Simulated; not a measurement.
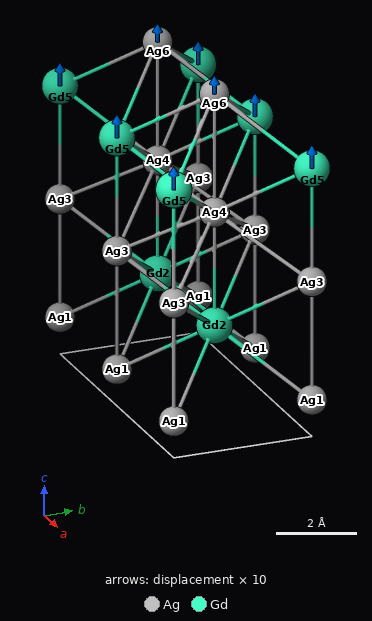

A constrained relaxation of a slab of composition GdAg2 (cut from the I4/mmm phase). The starting structure is drawn; blue arrows show the displacements, 10 times their true length.

Style: ball-and-stick. Shown: the 2 × 1 repeat of the cell, outlined in the plane, without the vacuum, from a free direction.

The slab is the (0 0 1) face of GdAg2. 3 atoms are held fixed.

All numbers below come from DFT PBE, scalar-relativistic, plane waves, PAW. (plane-wave cutoff 420 eV; k-point mesh 8 × 8 × 1; occupations gaussian; smearing width 0.1 eV; collinear spin; dipole correction; atoms relaxed in a fixed cell; force threshold 0.03 eV/Å; at most 70 steps)

**What happened in the run?**

Gd5 moves most: 0.065 Å along the normal (+c). Largest moves by element: Gd 0.065 Å, Ag 0.052 Å. The lattice vectors keep their values. Among the contacts that change: Ag3–Gd5 3.089 → 3.154 Å, Ag4–Ag6 3.228 → 3.286 Å, Ag4–Gd5 3.121 → 3.158 Å, Gd5–Ag6 3.121 → 3.114 Å. Over 2 geometry steps the energy falls by 7.5 meV per cell of the calculation. Largest force component left free by the constraints: 0.21 eV/Å at the start, 0.019 eV/Å at the end. Cost: 3.8 min on 4 threads of Intel(R) Xeon(R) Processor @ 2.50GHz (Skylake/Cascade Lake), with other jobs on the host, peak memory 1.3 GiB.
